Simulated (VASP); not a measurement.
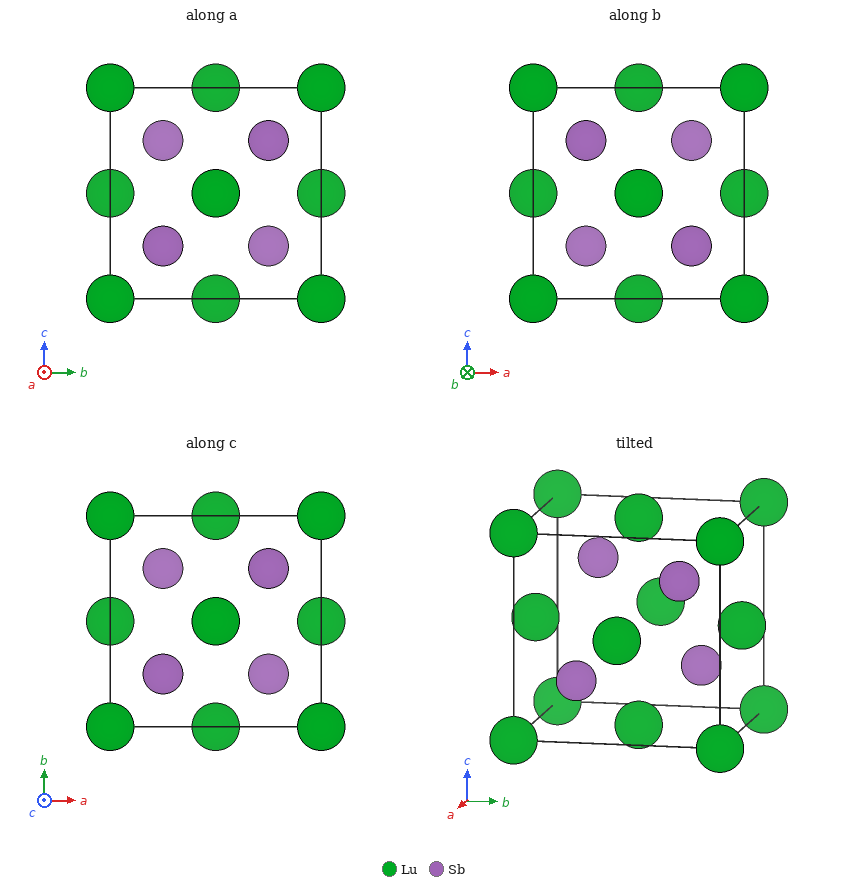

Spheres-only drawing of the structure, looking along the a axis, along the b axis, along the c axis and slightly off an axis. The parallelepiped is the conventional unit cell.

Lattice parameters: a = 6.7477 Å, b = 6.7477 Å, c = 6.7477 Å, α = 90.000°, β = 90.000°, γ = 90.000°.

**Put the structure into a CIF in P1 with every atom of the cell.**

```cif
data_structure
_symmetry_space_group_name_H-M 'P 1'
_symmetry_Int_Tables_number 1
_cell_length_a 6.7477
_cell_length_b 6.7477
_cell_length_c 6.7477
_cell_angle_alpha 90.000
_cell_angle_beta 90.000
_cell_angle_gamma 90.000
_cell_volume 307.24
loop_
_atom_site_label
_atom_site_type_symbol
_atom_site_fract_x
_atom_site_fract_y
_atom_site_fract_z
_atom_site_occupancy
Lu1 Lu 0.0000 0.0000 0.0000 1
Sb1 Sb 0.2500 0.2500 0.7500 1
Lu2 Lu 0.0000 0.5000 0.5000 1
Sb2 Sb 0.2500 0.7500 0.2500 1
Lu3 Lu 0.5000 0.0000 0.5000 1
Sb3 Sb 0.7500 0.2500 0.2500 1
Lu4 Lu 0.5000 0.5000 0.0000 1
Sb4 Sb 0.7500 0.7500 0.7500 1
```

It goes back to a structure type filled with these elements by a generator (whether the compound takes this form wasn't checked). Relaxation method: DFT, PBEsol, plane waves, PAW in VASP 6.6.1.

Time and hardware: the PBEsol relaxation behind this (2 atoms in its input) took 35 s on one MPI rank of Intel Xeon Platinum 8488C. Command: `mpirun -np 1 vasp_std`. The host was shared, so the time is rough.
